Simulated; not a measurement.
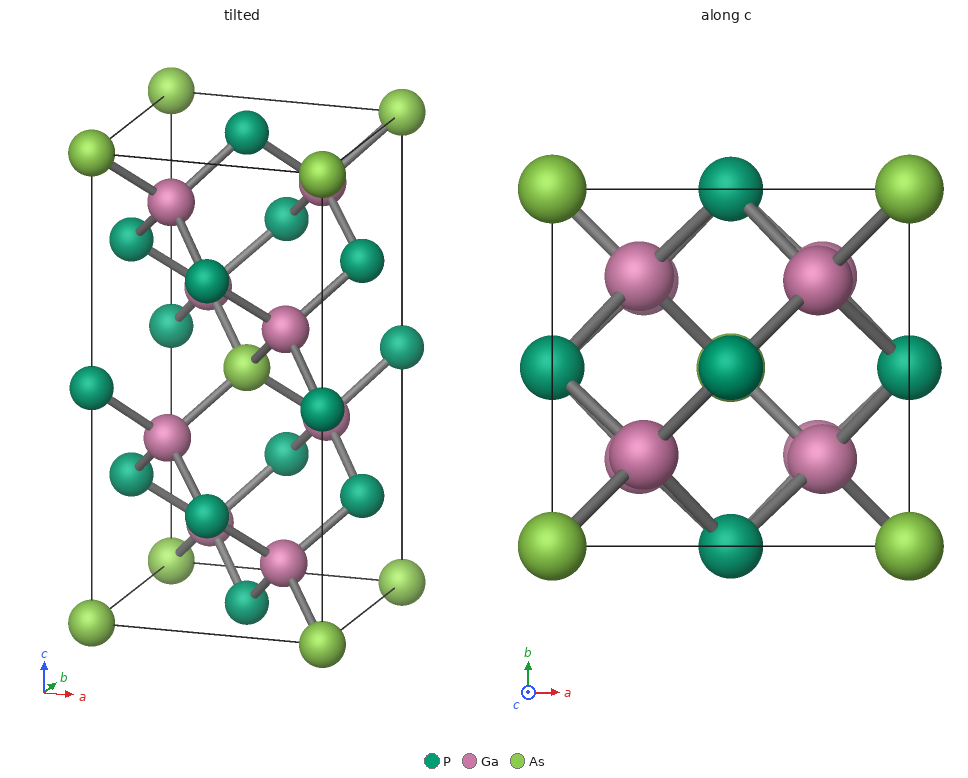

The figure gives a ball-and-stick picture of the atoms, viewed slightly off an axis and along the c axis. The edges of the conventional unit cell are marked.

Ga4AsP3, space group I-42m (No. 121), a = 5.50 Å, b = 5.50 Å, c = 11.01 Å, α = 90.00°, β = 90.00°, γ = 90.00°.

Theory: difference of finished runs, DFT, PBE0, plane waves, PAW. Numerical settings: E_cut = 420 eV.

Metal or not?

A semiconductor at this level, with a gap of 2.72 eV.

Provenance: a structure type filled with these elements by a generator (whether the compound takes this form wasn't checked). Earlier steps of the study may have refined or changed the cell and positions. The program was used for an electronic-structure calculation on it.
